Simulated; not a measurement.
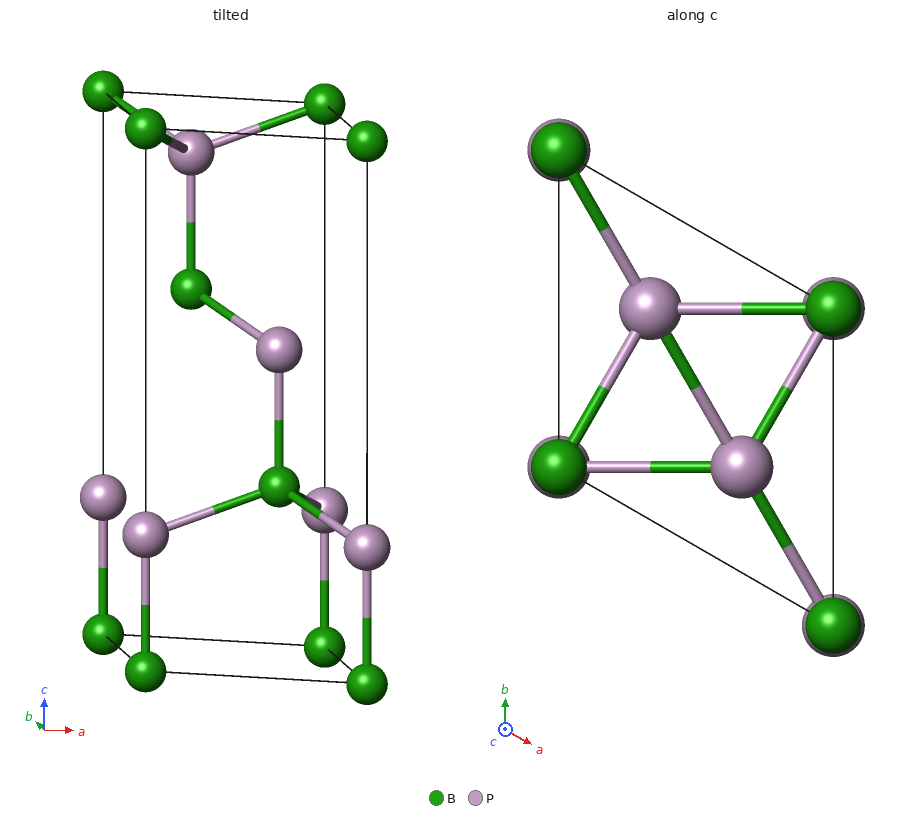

View slightly off an axis and along the c axis, drawn as a ball-and-stick model. Lines trace the edges of the conventional unit cell.

BP, space group R3m (No. 160), a = 3.336 Å, b = 3.336 Å, c = 7.807 Å, α = 90.00°, β = 90.00°, γ = 120.00°. Starting structure: a structure type filled with these elements by a generator (whether the compound takes this form wasn't checked). The cell was then strained or its atoms displaced on purpose. It went into a calculation with the program.

This one geometry was computed with an electronic-structure code (DFT, plane waves, PAW) at three levels of theory: HSE06, r2SCAN and PBE. It was relaxed with r2SCAN and then strained.

Q: Which level gives the highest pressure at this volume, and what does that say about its equilibrium volume?

A: Highest: PBE (-8.9 GPa), which points to the largest equilibrium volume. Lowest, with the smallest volume: HSE06 (-11.7 GPa). Levels within 0.5 GPa of each other can't be told apart.

Q: How does the band gap change with the level of theory?

A: PBE: a gap of 1.11 eV, indirect; r2SCAN: a gap of 1.27 eV, indirect; HSE06: a gap of 1.83 eV, indirect.

Q: Collect the results in a table.

A:
| level | cutoff (eV) | k-mesh of the run's cell | gap (eV) | pressure (GPa) |
| --- | --- | --- | --- | --- |
| HSE06 | 420 | 6×6×6 | 1.83 | -11.7 |
| r2SCAN | 500 | 10×10×10 | 1.27 | -10.4 |
| PBE | 420 | 10×10×10 | 1.11 | -8.9 |

Gaps are taken on the k-mesh, the band path or extra points of each run.

Wall time of the runs with 2 atoms in the input: PBE single point, 1.8 s on 2 threads; r2SCAN single point, 3 s on 2 threads; HSE06 single point, 21 s on one NVIDIA H100 GPU, with 2 threads. They ran on 2 threads of AMD EPYC 7R13 (Zen 3), plus one NVIDIA H100 GPU for one of the runs. This isn't a like-for-like benchmark. The hosts were shared with other jobs. The program was a development build.
